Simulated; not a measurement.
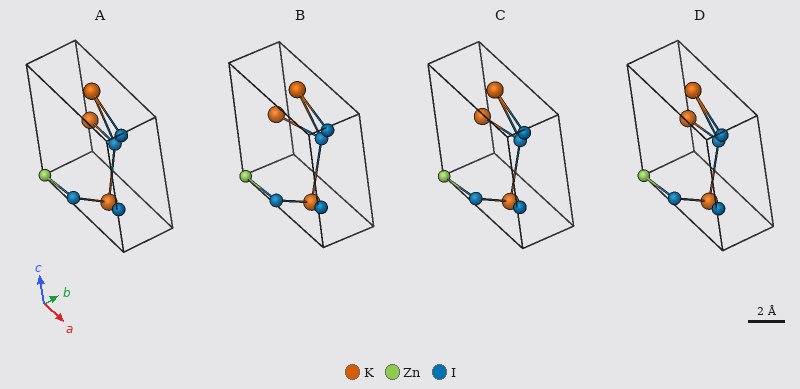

4 geometries from one relaxation of a crystal of K₂ZnI₄ (built on the Al2ZnS4-82 type type), in shuffled order. A ball-and-stick model of the cell of the calculation, seen slightly off an axis.

Case: shaken.

The calculation used an electronic-structure code, DFT, PBEsol, plane waves, PAW. Set-up: plane-wave cutoff 420 eV; k-point mesh 4 × 4 × 4; occupations fermi dirac; smearing width 0.05 eV; no spin polarisation; cell and atoms relaxed; force threshold 0.01 eV/Å; at most 120 steps.

Put them in the order of the run, from the start to the converged end.

Answer. A, D, C, B. They are steps 0, 2, 4, 10, at +25.4 meV per atom, +8.8 meV per atom, +4.0 meV per atom relative to the last. A K atom moves most relative to the cell: 1.00 Å along [−1 −1 0]. Largest moves by element: K 1.00 Å, I 0.32 Å, Zn 0.11 Å. Cell: a 7.267 → 7.000 Å (−3.7 %), b 7.109 → 6.999 Å (−1.5 %), c 7.284 → 7.440 Å (+2.1 %), α 109.8° → 111.3°, β 109.5° → 107.7°, γ 109.5° → 106.9°. Volume +0.2 %. Some distances before and after: I–K 4.415 → 3.556 Å, I–K 4.268 → 3.554 Å, I–K 3.380 → 3.675 Å, I–K 3.942 → 4.232 Å. Bond angles that change, for instance: I–K–I 153.9° → 116.5°, K–I–K 83.6° → 102.2°, K–I–Zn 101.4° → 118.1°. The space group (tolerance 0.01 Å) goes from P1 (No. 1) to C2 (No. 5). Over 8 accepted moves (10 points after the start) the energy falls by 25.4 meV per atom. The largest force component goes from 0.52 to 0.0095 eV/Å. The pressure goes from −0.31 to −0.01 GPa. The line search rejected the trial step at point 8 of the run, counted from 0. The SCF was repeated once at an unchanged geometry on a basis and grid sized afresh for the cell, which shifted the energy by less than 0.05 meV per atom at most.

The PBEsol relaxation behind this (7 atoms in its input) took 1.9 min on 4 threads of Arm Neoverse V2, with a peak memory of 0.87 GiB. Launch command: `dft run input.yaml --threads 4 --pin off --max-ram 4608MiB --backend cpu --events-out ev --progress --plain --runs-dir out`. The host was shared, so the time is rough. The program was a development build.
